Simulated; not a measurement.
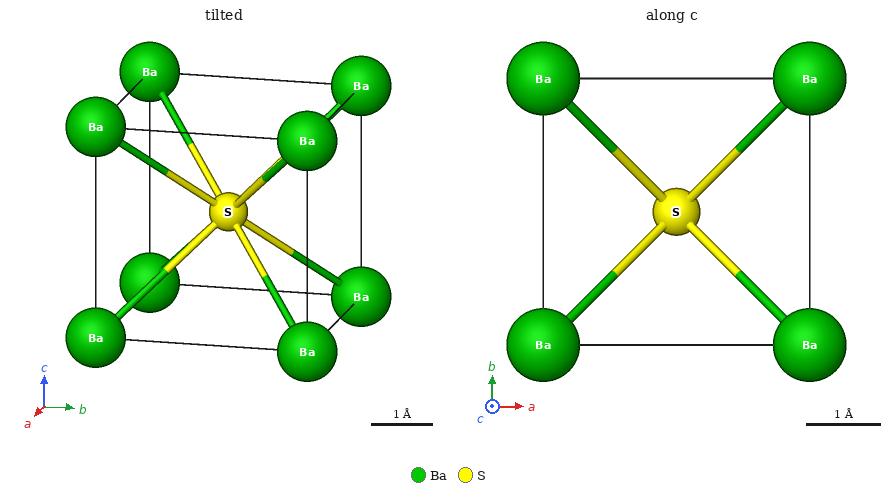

Ball-and-stick model, viewed slightly off an axis and along the c axis. The conventional unit cell is drawn as a box.

BaS, caesium chloride (CsCl, B2) type, space group Pm-3m (No. 221), a = 3.634 Å, b = 3.634 Å, c = 3.634 Å, α = 90.00°, β = 90.00°, γ = 90.00°. The initial geometry was a structure type filled with these elements by a generator (whether the compound takes this form wasn't checked). The cell was then strained or its atoms displaced on purpose. A calculation with the program used it as input.

This one geometry was computed with an electronic-structure code (DFT, plane waves, PAW) at three levels of theory: r2SCAN, HSE06 and PBE. It was relaxed with r2SCAN and then strained.

### How does the band gap change with the level of theory?

PBE: a gap of 1.22 eV, direct; r2SCAN: a gap of 1.59 eV, direct; HSE06: a gap of 2.11 eV, direct.

### Collect the results in a table.

| level | cutoff (eV) | k-mesh of the run's cell | gap (eV) | pressure (GPa) |
| --- | --- | --- | --- | --- |
| r2SCAN | 500 | 6×6×6 | 1.59 | 11.3 |
| HSE06 | 420 | 4×4×4 | 2.11 | 10.3 |
| PBE | 420 | 6×6×6 | 1.22 | 10.8 |

Gaps are taken on the k-mesh, the band path or extra points of each run.

Wall times with 2 atoms in the input: PBE single point, 0.54 s; r2SCAN single point, 1.2 s; HSE06 single point, 9.5 s. They ran on 4 threads (processor not recorded). The times give a sense of scale, and aren't a controlled comparison. The program was a development build.
